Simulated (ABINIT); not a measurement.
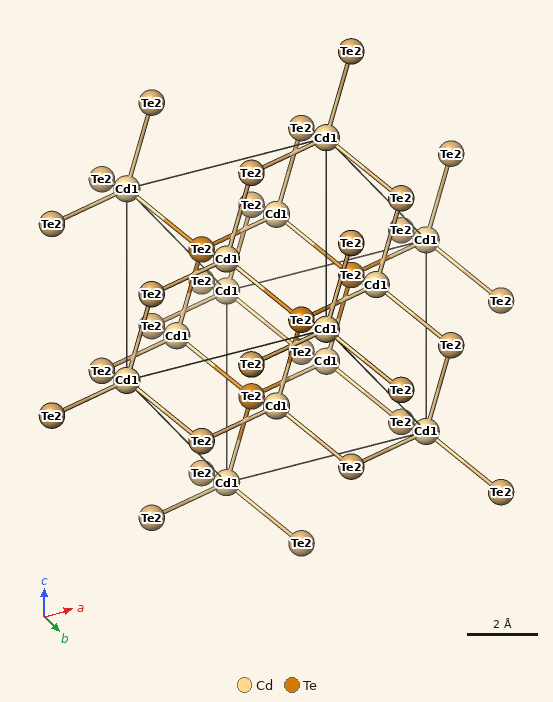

**Figure 1.** The input geometry (ball-and-stick view of the cell 4 times as large as that of the calculation, set on its symmetry axes, seen at an oblique angle; neighbours outside the cell are drawn fainter; atoms are numbered from 1 in the order of the input). Near neighbours in the crystal (not all of them lie inside the picture): Cd has 4 Te at 2.78 Å; Te has 4 Cd at 2.78 Å.

**Effective mass calculation, with input and output: CdTe (part 1 of 3)**

The run: effective mass calculation of CdTe (F-43m, 2 atoms in the cell). Method and program: Kohn-Sham DFT of a periodic cell, LDA, PseudoDojo NC SR LDA v0.4.1 standard, no spin polarisation (ABINIT 10.8.3).

The structure was built on a prototype by a generator; it need not be a known phase.

## Input
```
# Datasets
ndtset 3

# Pseudopotentials
pp_dirpath "./"
pseudos "Cd.upf, Te.upf"

# Structure
acell 8.5706766257 8.5706766257 8.5706766257
rprim
     0.0000000000     0.7071067812     0.7071067812
     0.7071067812     0.0000000000     0.7071067812
     0.7071067812     0.7071067812     0.0000000000
ntypat 2
znucl 48 52
natom 2
typat 1 2
chkprim 0
chksymtnons 0
tolsym 1.0e-6
xred
            0.0            0.0            0.0
            1/4            1/4            1/4

# Plane-wave basis
ecut 53.0
ecutsm 0.5

# Exchange and correlation
ixc 7

# Bands and occupations
occopt 1

# SCF cycle
nstep 80
diemac 6.0

# Output
iomode 3
prteig 0
prtebands 0

# Dataset 1: ground state
kptopt1 1
ngkpt1 8 8 8
nshiftk1 1
shiftk1 0.0 0.0 0.0
nband1 18
tolvrs1 1.0e-14
prtden1 1
prtwf1 0

# Datasets 2 and 3: the band edges
kptopt2 0
nkpt2 1
kpt2
  0.0 0.0 0.0
istwfk2 1*1
nband2 24
getden2 1
kptopt3 0
nkpt3 1
kpt3
  0.0 0.0 0.0
istwfk3 1*1
nband3 24
getden3 1

# Dataset 2: bands at fixed density
iscf2 -2
nbdbuf2 2
tolwfr2 1.0e-20
nstep2 200

# Dataset 3: effective masses
iscf3 -3
getwfk3 2
rfelfd3 2
rfdir3 1 1 1
nqpt3 1
qpt3 0.0 0.0 0.0
tolwfr3 1.0e-20
nbdbuf3 2
nstep3 200
efmas3 1
efmas_bands3 16 19
efmas_calc_dirs3 1
efmas_n_dirs3 5
efmas_dirs3
  1 0 0
  0 1 0
  0 0 1
  1 1 0
  1 1 1
efmas_ntheta3 40
prtwf3 0
prtden3 0
prtpot3 0
```

Launched with:
```bash
abinit run.abi > log 2>&1
```

## Output
```
.Version 10.8.3 of ABINIT
 DATASET    1 : space group F-4 3 m (#216); Bravais cF (face-center cubic)
================================================================================
 Values of the parameters that define the memory need for DATASET  1.
     intxc =       0    ionmov =       0      iscf =       7    lmnmax =       6
     lnmax =       6     mgfft =      60  mpssoang =       3    mqgrid =    3001
     natom =       2  nloc_mem =       1    nspden =       1   nspinor =       1
    nsppol =       1      nsym =      24    n1xccc =    2501    ntypat =       2
    occopt =       1   xclevel =       1
       mpw =        8235          nfft =      216000          nkpt =          29
================================================================================
================================================================================

 DATASET    2 : space group F-4 3 m (#216); Bravais cF (face-center cubic)
================================================================================
 Values of the parameters that define the memory need for DATASET  2.
     intxc =       0    ionmov =       0      iscf =      -2    lmnmax =       6
     lnmax =       6     mgfft =      60  mpssoang =       3    mqgrid =    3001
     natom =       2  nloc_mem =       1    nspden =       1   nspinor =       1
    nsppol =       1      nsym =      24    n1xccc =    2501    ntypat =       2
    occopt =       1   xclevel =       1
       mpw =        8099          nfft =      216000          nkpt =           1
================================================================================
================================================================================

 DATASET    3 : space group F-4 3 m (#216); Bravais cF (face-center cubic)
================================================================================
 Values of the parameters that define the memory need for DATASET  3 (RF).
     intxc =       0      iscf =      -3    lmnmax =      18     lnmax =       6
     mgfft =      60  mpssoang =       3    mqgrid =    3001     natom =       2
  nloc_mem =       1    nspden =       1   nspinor =       1    nsppol =       1
      nsym =      24    n1xccc =    2501    ntypat =       2    occopt =       1
   xclevel =       1
      nfft =      216000          nkpt =           1
================================================================================
================================================================================

--------------------------------------------------------------------------------
------------- Echo of variables that govern the present computation ------------
--------------------------------------------------------------------------------
 -outvars: echo values of preprocessed input variables --------
            acell      8.5706766257E+00  8.5706766257E+00  8.5706766257E+00 Bohr
              amu      1.12411000E+02  1.27600000E+02
          chkprim           0
      chksymtnons           0
           diemac      6.00000000E+00
             ecut      5.30000000E+01 Hartree
           ecutsm      5.00000000E-01 Hartree
           getden1          0
           getden2          1
           getden3          1
           getwfk1          0
           getwfk2          0
           getwfk3          2
             iscf1          7
             iscf2         -2
             iscf3         -3
              ixc           7
           jdtset        1    2    3
           kptopt1          1
           kptopt2          0
           kptopt3          0
         kptrlatt        8    0    0      0    8    0      0    0    8
          kptrlen1     6.85654130E+01
          kptrlen2     3.00000000E+01
          kptrlen3     3.00000000E+01
            natom           2
            nband1         18
            nband2         24
            nband3         24
           nbdbuf1          0
           nbdbuf2          2
           nbdbuf3          2
           ndtset           3
            ngfft          60      60      60
             nkpt1         29
             nkpt2          1
             nkpt3          1
             nqpt1          0
             nqpt2          0
             nqpt3          1
            nstep1         80
            nstep2        200
            nstep3        200
             nsym          24
           ntypat           2
        optdriver1          0
        optdriver2          0
        optdriver3          1
           prtden1          1
           prtden2          1
           prtden3          0
        prtebands           0
           prteig           0
            prtwf1          0
            prtwf2          1
            prtwf3          0
           rfelfd1          0
           rfelfd2          0
           rfelfd3          2
            rprim      0.0000000000E+00  7.0710678120E-01  7.0710678120E-01
                       7.0710678120E-01  0.0000000000E+00  7.0710678120E-01
                       7.0710678120E-01  7.0710678120E-01  0.0000000000E+00
           shiftk1     0.00000000E+00  0.00000000E+00  0.00000000E+00
           shiftk2     5.00000000E-01  5.00000000E-01  5.00000000E-01
           shiftk3     5.00000000E-01  5.00000000E-01  5.00000000E-01
          spgroup         216
           tolsym      1.00000000E-06
           tolvrs1     1.00000000E-14
           tolvrs2     0.00000000E+00
           tolvrs3     0.00000000E+00
           tolwfr1     0.00000000E+00
           tolwfr2     1.00000000E-20
           tolwfr3     1.00000000E-20
            typat      1  2
           useylm1          0
           useylm2          0
           useylm3          1
           xangst      0.0000000000E+00  0.0000000000E+00  0.0000000000E+00
                       1.6035084340E+00  1.6035084340E+00  1.6035084340E+00
            xcart      0.0000000000E+00  0.0000000000E+00  0.0000000000E+00
                       3.0301917808E+00  3.0301917808E+00  3.0301917808E+00
             xred      0.0000000000E+00  0.0000000000E+00  0.0000000000E+00
                       2.5000000000E-01  2.5000000000E-01  2.5000000000E-01
            znucl       48.00000   52.00000

================================================================================

 chkinp: Checking input parameters for consistency, jdtset=   1.

 chkinp: Checking input parameters for consistency, jdtset=   2.

 chkinp: Checking input parameters for consistency, jdtset=   3.

================================================================================
== DATASET  1 ==================================================================

--- !DatasetInfo
iteration_state: {dtset: 1, }
dimensions: {natom: 2, nkpt: 29, mband: 18, nsppol: 1, nspinor: 1, nspden: 1, mpw: 8235, }
cutoff_energies: {ecut:  53.0, pawecutdg:  -1.0, }
electrons: {nelect:   3.60000000E+01, charge:   0.00000000E+00, occopt:   1.00000000E+00, tsmear:   1.00000000E-02, }
meta: {optdriver: 0, ionmov: 0, optcell: 0, iscf: 7, paral_kgb: 0, }
...

 Exchange-correlation functional for the present dataset will be:
  LDA: Perdew-Wang 92 LSD fit to Ceperley-Alder data - ixc=7
  J.P.Perdew and Y.Wang, PRB 45, 13244 (1992)

 Real(R)+Recip(G) space primitive vectors, cartesian coordinates (Bohr,Bohr^-1):
 R(1)=  0.0000000  6.0603836  6.0603836  G(1)= -0.0825030  0.0825030  0.0825030
 R(2)=  6.0603836  0.0000000  6.0603836  G(2)=  0.0825030 -0.0825030  0.0825030
 R(3)=  6.0603836  6.0603836  0.0000000  G(3)=  0.0825030  0.0825030 -0.0825030
 Unit cell volume ucvol=  4.4517455E+02 bohr^3
 Angles (23,13,12)=  6.00000000E+01  6.00000000E+01  6.00000000E+01 degrees

 getcut: wavevector=  0.0000  0.0000  0.0000  ngfft=  60  60  60
         ecut(hartree)=     53.000   => boxcut(ratio)=   2.13616

--- Pseudopotential description ------------------------------------------------
- pspini: atom type   1  psp file is ./Cd.upf
  48.00000  20.00000  180309                  znucl, zion, pspdat
12 -1012 2 -1 1336                            pspcod,pspxc,lmax,lloc,mmax
     nproj     2     2     2

- pspini: atom type   2  psp file is ./Te.upf
  52.00000  16.00000  180309                  znucl, zion, pspdat
12 -1012 2 -1 1278                            pspcod,pspxc,lmax,lloc,mmax
     nproj     2     2     2

   2.14292810E+03                                ecore*ucvol(ha*bohr**3)
--------------------------------------------------------------------------------

================================================================================

--- !BeginCycle
iteration_state: {dtset: 1, }
solver: {iscf: 7, nstep: 80, nline: 4, wfoptalg: 0, }
tolerances: {tolvrs: 1.00E-14, }
...

     iter   Etot(hartree)      deltaE(h)  residm     vres2
 ETOT  1  -264.61311814519    -2.646E+02 1.131E+01 7.523E+04
 ETOT  2  -270.96153180262    -6.348E+00 1.000E+01 1.364E+05
 ETOT  3  -278.50636357578    -7.545E+00 1.040E+00 2.172E+04
 ETOT  4  -279.35660290799    -8.502E-01 1.953E-01 9.871E+03
 ETOT  5  -279.63888817883    -2.823E-01 5.451E-01 4.952E+03
 ETOT  6  -279.78490118146    -1.460E-01 1.748E-03 2.600E+03
 ETOT  7  -279.87930010159    -9.440E-02 6.813E-04 1.033E+03
 ETOT  8  -279.92569569401    -4.640E-02 8.735E-04 2.985E+02
 ETOT  9  -279.93556853920    -9.873E-03 9.990E-05 1.447E+02
 ETOT 10  -279.94487194779    -9.303E-03 6.935E-04 1.152E-01
 ETOT 11  -279.94492758871    -5.564E-05 1.277E-02 1.326E-02
 ETOT 12  -279.94494015859    -1.257E-05 1.025E-03 1.090E-02
 ETOT 13  -279.94495745126    -1.729E-05 1.140E-03 7.412E-05
 ETOT 14  -279.94497212485    -1.467E-05 1.387E-03 2.045E-04
 ETOT 15  -279.94498391878    -1.179E-05 1.233E-03 1.361E-04
 ETOT 16  -279.94499146956    -7.551E-06 9.306E-04 6.416E-04
 ETOT 17  -279.94499618866    -4.719E-06 1.734E-03 1.095E-04
 ETOT 18  -279.94499884877    -2.660E-06 3.054E-04 6.912E-06
 ETOT 19  -279.94500034471    -1.496E-06 4.083E-04 1.068E-05
 ETOT 20  -279.94500116077    -8.161E-07 1.094E-04 7.129E-06
 ETOT 21  -279.94500161208    -4.513E-07 1.211E-04 5.045E-06
 ETOT 22  -279.94500185829    -2.462E-07 3.581E-05 1.068E-06
 ETOT 23  -279.94500199474    -1.364E-07 3.591E-05 6.834E-08
 ETOT 24  -279.94500206980    -7.507E-08 1.151E-05 4.866E-09
 ETOT 25  -279.94500211163    -4.183E-08 1.080E-05 3.468E-09
 ETOT 26  -279.94500213489    -2.325E-08 3.698E-06 5.788E-11
 ETOT 27  -279.94500214789    -1.300E-08 3.304E-06 1.460E-10
 ETOT 28  -279.94500215519    -7.301E-09 1.191E-06 1.205E-11
 ETOT 29  -279.94500215928    -4.091E-09 1.025E-06 7.485E-11
 ETOT 30  -279.94500216154    -2.262E-09 3.841E-07 2.014E-11
 ETOT 31  -279.94500216283    -1.285E-09 3.212E-07 3.787E-11
 ETOT 32  -279.94500216354    -7.116E-10 1.239E-07 4.976E-13
 ETOT 33  -279.94500216398    -4.434E-10 1.012E-07 1.048E-11
 ETOT 34  -279.94500216418    -1.997E-10 3.996E-08 2.278E-11
 ETOT 35  -279.94500216432    -1.406E-10 3.198E-08 9.413E-12
 ETOT 36  -279.94500216440    -7.509E-11 1.288E-08 1.150E-11
 ETOT 37  -279.94500216443    -3.479E-11 1.013E-08 8.318E-12
 ETOT 38  -279.94500216445    -2.319E-11 4.146E-09 1.814E-11
 ETOT 39  -279.94500216451    -5.360E-11 3.216E-09 3.978E-12
 ETOT 40  -279.94500216448     3.212E-11 1.334E-09 1.012E-12
 ETOT 41  -279.94500216447     7.390E-12 1.021E-09 1.340E-14
 ETOT 42  -279.94500216445     2.251E-11 4.292E-10 1.075E-13
 ETOT 43  -279.94500216446    -1.342E-11 3.248E-10 4.642E-15

 At SCF step   43       vres2   =  4.64E-15 < tolvrs=  1.00E-14 =>converged.

 Cartesian components of stress tensor (hartree/bohr^3)
  sigma(1 1)=  7.65183042E-07  sigma(3 2)=  0.00000000E+00
  sigma(2 2)=  7.65183042E-07  sigma(3 1)=  0.00000000E+00
  sigma(3 3)=  7.65183042E-07  sigma(2 1)=  0.00000000E+00

--- !ResultsGS
iteration_state: {dtset: 1, }
comment   : Summary of ground state results
lattice_vectors:
- [  0.0000000,   6.0603836,   6.0603836, ]
- [  6.0603836,   0.0000000,   6.0603836, ]
- [  6.0603836,   6.0603836,   0.0000000, ]
lattice_lengths: [   8.57068,    8.57068,    8.57068, ]
lattice_angles: [ 60.000,  60.000,  60.000, ] # degrees, (23, 13, 12)
lattice_volume:   4.4517455E+02
convergence: {deltae: -1.342E-11, res2:  4.642E-15, residm:  3.248E-10, diffor: null, }
etotal    :  -2.79945002E+02
entropy   :   0.00000000E+00
fermie    :   1.52204904E-01
cartesian_stress_tensor: # hartree/bohr^3
- [  7.65183042E-07,   0.00000000E+00,   0.00000000E+00, ]
- [  0.00000000E+00,   7.65183042E-07,   0.00000000E+00, ]
- [  0.00000000E+00,   0.00000000E+00,   7.65183042E-07, ]
pressure_GPa:  -2.2512E-02
xred      :
- [  0.0000E+00,   0.0000E+00,   0.0000E+00, Cd]
- [  2.5000E-01,   2.5000E-01,   2.5000E-01, Te]
cartesian_forces: # hartree/bohr
- [  8.67778854E-31,  -5.20667312E-31,  -1.73555771E-31, ]
- [ -8.67778854E-31,   5.20667312E-31,   1.73555771E-31, ]
force_length_stats: {min:   1.02676979E-30, max:   1.02676979E-30, mean:   1.02676979E-30, }
...

 Integrated electronic density in atomic spheres:
 ------------------------------------------------
 Atom  Sphere_radius  Integrated_density
    1        2.00000         17.16444637
    2        2.00000         11.98676988
================================================================================

 ----iterations are completed or convergence reached----

 Mean square residual over all n,k,spin=   62.218E-14; max=  32.478E-11
 reduced coordinates (array xred) for    2 atoms
       0.000000000000      0.000000000000      0.000000000000
       0.250000000000      0.250000000000      0.250000000000
 rms dE/dt=  5.1528E-30; max dE/dt=  8.4145E-30; dE/dt below (all hartree)
    1       0.000000000000     -0.000000000000     -0.000000000000
    2       0.000000000000      0.000000000000      0.000000000000

 cartesian coordinates (angstrom) at end:
    1      0.00000000000000     0.00000000000000     0.00000000000000
    2      1.60350843395191     1.60350843395191     1.60350843395191

 cartesian forces (hartree/bohr) at end:
    1      0.00000000000000    -0.00000000000000    -0.00000000000000
    2     -0.00000000000000     0.00000000000000     0.00000000000000
 frms,max,avg= 5.9280581E-31 8.6777885E-31   0.000E+00  0.000E+00  0.000E+00 h/b

 cartesian forces (eV/Angstrom) at end:
    1      0.00000000000000    -0.00000000000000    -0.00000000000000
    2     -0.00000000000000     0.00000000000000     0.00000000000000
 frms,max,avg= 3.0483301E-29 4.4622983E-29   0.000E+00  0.000E+00  0.000E+00 e/A
 length scales=  8.570676625700  8.570676625700  8.570676625700 bohr
              =  4.535406749263  4.535406749263  4.535406749263 angstroms
 Fermi (or HOMO) energy (hartree) =   0.15220   Average Vxc (hartree)=  -0.35171
 Eigenvalues (hartree) for nkpt=  29  k points:
 kpt#   1, nband= 18, wtk=  0.00195, kpt=  0.0000  0.0000  0.0000 (reduced coord)
  -3.59529   -2.16757   -2.16757   -2.16757   -1.17353   -1.17353   -1.17353   -1.17319
  -1.17319   -0.26894   -0.15513   -0.15513   -0.15513   -0.14451   -0.14451    0.15220
   0.15220    0.15220
 prteigrs : prtvol=0 or 1, do not print more k-points.

--- !EnergyTerms
iteration_state     : {dtset: 1, }
comment             : Components of total free energy in Hartree
kinetic             :  1.18071002626990E+02
hartree             :  9.37661310688296E+01
xc                  : -4.83301531801891E+01
Ewald energy        : -1.45242809539366E+02
psp_core            :  4.81368058851910E+00
local_psp           : -2.78011213052704E+02
non_local_psp       : -2.50116406765374E+01
total_energy        : -2.79945002164459E+02
total_energy_eV     : -7.61769158152907E+03
band_energy         : -3.34890161218136E+01
...

 Cartesian components of stress tensor (hartree/bohr^3)
  sigma(1 1)=  7.65183042E-07  sigma(3 2)=  0.00000000E+00
  sigma(2 2)=  7.65183042E-07  sigma(3 1)=  0.00000000E+00
  sigma(3 3)=  7.65183042E-07  sigma(2 1)=  0.00000000E+00

-Cartesian components of stress tensor (GPa)         [Pressure= -2.2512E-02 GPa]
- sigma(1 1)=  2.25124623E-02  sigma(3 2)=  0.00000000E+00
- sigma(2 2)=  2.25124623E-02  sigma(3 1)=  0.00000000E+00
- sigma(3 3)=  2.25124623E-02  sigma(2 1)=  0.00000000E+00

================================================================================
== DATASET  2 ==================================================================
```

The ABINIT run behind this (2 atoms in its input) took 6.7 min of wall time on one thread of Intel Xeon 6975P-C (Granite Rapids). The host was shared, so the time is rough.
